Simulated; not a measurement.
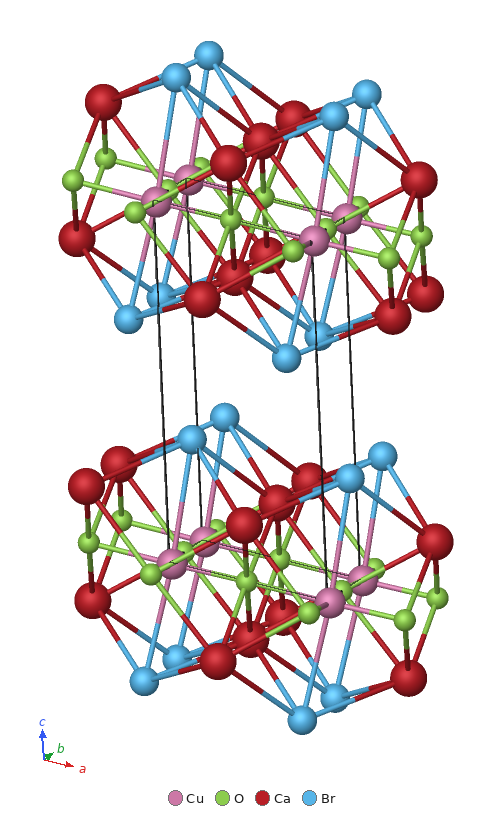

This ball-and-stick model is shown slightly off an axis. The wireframe shows the cell (the run's own, in a reduced setting). Atoms outside the box are added where they are bonded to one inside.

```
CELL_PARAMETERS angstrom
3.92576 0.00034 -0.01620
-0.00034 -3.93295 -0.01494
-1.92661 1.93302 -8.74307
ATOMIC_POSITIONS crystal
Cu 0.01767 0.98869 0.99631
O 0.98576 0.49194 0.99446
O 0.49172 0.98087 0.99936
Ca 0.56797 0.62731 0.18429
Ca 0.40689 0.41639 0.80356
Br 0.83635 0.85139 0.66098
Br 0.14136 0.16374 0.34242
```

Results below were computed with DFT, PAW plane waves, PBE+U; the settings were a kinetic-energy cutoff of 420 eV, k-points about 0.36 Å⁻¹ apart, Fermi-Dirac smearing of 0.031 eV, U_eff = 3.73 eV on Cu d, around-mean-field double counting, collinear spins. The state is ferromagnetic.

Question: What net charge does each kind of atom have (Bader)?

Answer: Ca +1.54 e; Cu +1.05 e; Br -0.77 e; O -1.30 e.

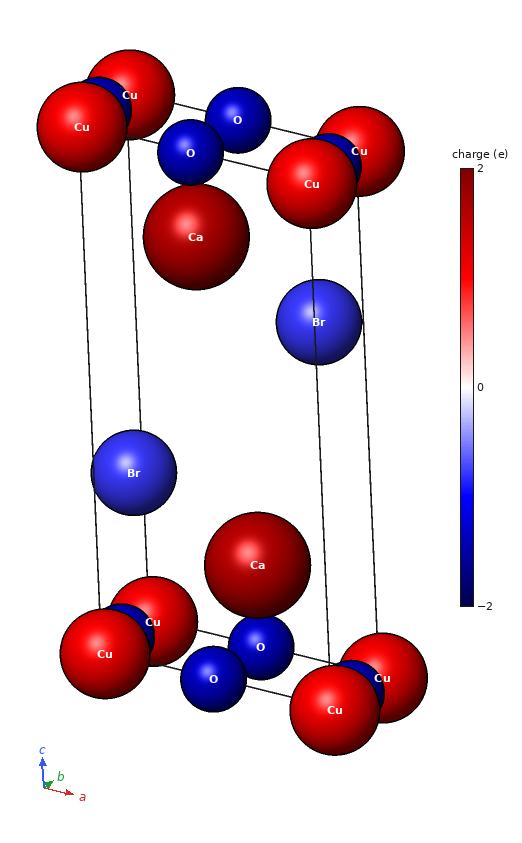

The atoms coloured by those charges.

Provenance: a known structure type with the cell strained and the atoms shaken on purpose; not relaxed. It was run through an electronic-structure code as a DFT input.

At this level of theory the cell isn't at rest (force components up to 1.6 eV/Å), so its distances can differ from those at equilibrium, the more so the softer the solid, and its magnetic state may change on relaxation.

Time and hardware: the run behind this (7 atoms in its input) needed 2.5 min on one thread (processor not recorded). The program was a development build.
